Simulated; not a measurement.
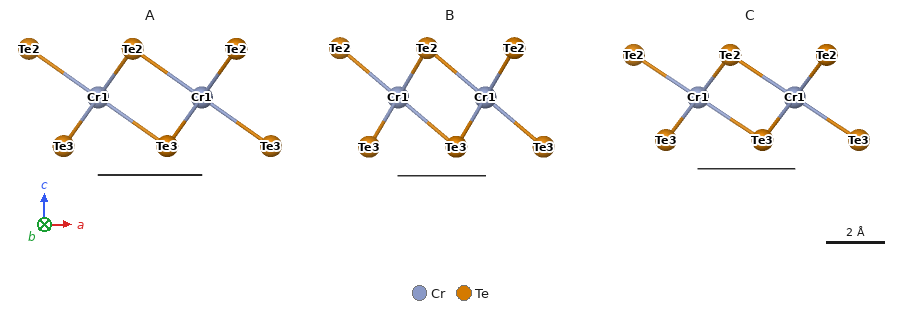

3 geometries from one relaxation of a slab of composition CrTe₂, in shuffled order. Style: ball-and-stick. Shown: the 1 × 2 repeat of the cell, outlined in the plane, without the vacuum, along the b axis.

Method: DFT, PBE, plane waves, PAW. Settings: plane-wave cutoff 420 eV; k-point mesh 6 × 6 × 1; occupations fermi dirac; smearing width 0.02 eV; no spin polarisation; cell and atoms relaxed; force threshold 0.005 eV/Å.

### Put them in the order of the run, from the start to the converged end.

A, C, B. They are steps 0, 2, 8, at +1.597 eV per cell of the calculation, +0.484 eV per cell of the calculation relative to the last. The largest moves, 0.022 Å, are those of Te2 and Te3. Te3 goes along the normal (−c). Cr stays in place. In the plane the drawn cell goes a 4.149 → 3.491 Å (−15.8 %), b 8.297 → 6.982 Å (−15.8 %). Among the contacts that change: Te2–Te2 4.149 → 3.491 Å, Cr1–Te2 2.929 → 2.642 Å. Among the angles between lasting bonds that change: Te2–Cr1–Te3 89.8° → 97.3°, Te2–Cr1–Te2 90.2° → 82.7°, Cr1–Te2–Cr1 90.2° → 82.7°. After 7 accepted moves (8 points after the start) the energy has fallen by 1.597 eV per cell of the calculation. The largest force component goes from 1.5 to 0.0019 eV/Å. The SCF was repeated once at an unchanged geometry on a basis and grid sized afresh for the cell, which shifted the energy by 3.6 meV per cell of the calculation at most. The program noted that it reset the height of the cell.

Limits of the set-up: an element that often carries a moment was run without spin polarisation.

Run time: the PBE relaxation behind this (3 atoms in its input) took 23 s of wall time on one NVIDIA H100 GPU, with 2 threads of AMD EPYC 7R13 (Zen 3). The host was shared, so the time is rough. The program was a development build.
